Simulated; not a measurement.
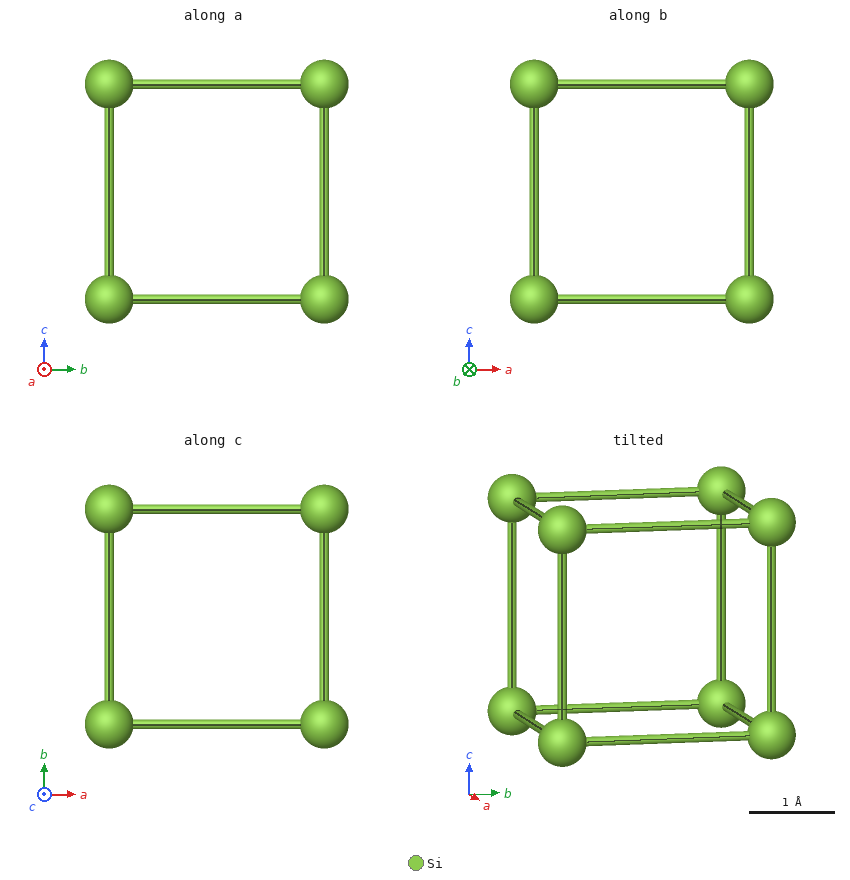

We look at a ball-and-stick model of the crystal along the a axis, along the b axis, along the c axis and slightly off an axis. The conventional unit cell is drawn as a box.

Lattice parameters: a = 2.5328 Å, b = 2.5328 Å, c = 2.5328 Å, α = 90.000°, β = 90.000°, γ = 90.000°.

**Reconstruct the structure as a CIF with its space group and independent sites.**

```cif
data_structure
_symmetry_space_group_name_H-M 'P m -3 m'
_symmetry_Int_Tables_number 221
_cell_length_a 2.5328
_cell_length_b 2.5328
_cell_length_c 2.5328
_cell_angle_alpha 90.000
_cell_angle_beta 90.000
_cell_angle_gamma 90.000
_cell_volume 16.25
loop_
_atom_site_label
_atom_site_type_symbol
_atom_site_symmetry_multiplicity
_atom_site_Wyckoff_symbol
_atom_site_fract_x
_atom_site_fract_y
_atom_site_fract_z
_atom_site_occupancy
Si1 Si 1 a 0.0000 0.0000 0.0000 1
```

The structure comes from a structure type filled with this element by a generator (whether the element takes this form wasn't checked). The picture shows the end point of a geometry optimisation with DFT PBE, scalar-relativistic, plane waves, PAW.

Cost: the PBE cell relaxation behind this needed 30 s on one thread (processor not recorded). The program was a development build.
